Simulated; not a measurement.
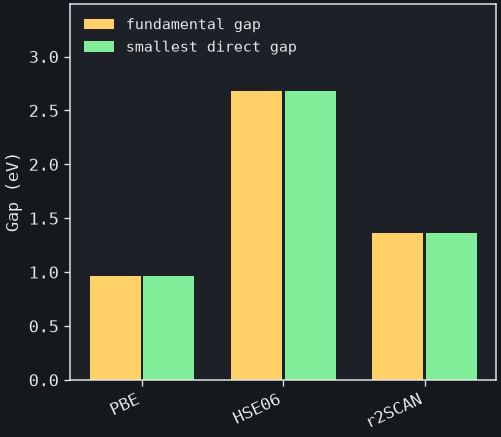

Gaps of CuCl, space group P6_3mc (No. 186), 4 atoms in the cell, wurtzite type, biaxial (xy) strain −6.0%, at several levels of theory on one cell (plane waves and PAW; edges over the mesh and the special points).

How does the gap depend on the level, and does its kind change?

Answer. In rising order: PBE 0.96 eV, r2SCAN 1.36 eV and HSE06 2.68 eV. It is direct at every level.

Timing: 3 timed runs behind this (inputs of 4 atoms) needed 3.1 to 51 s of wall time each, on 4 threads of Arm Neoverse V2. The hosts were shared, so the times are rough. The program was a development build.
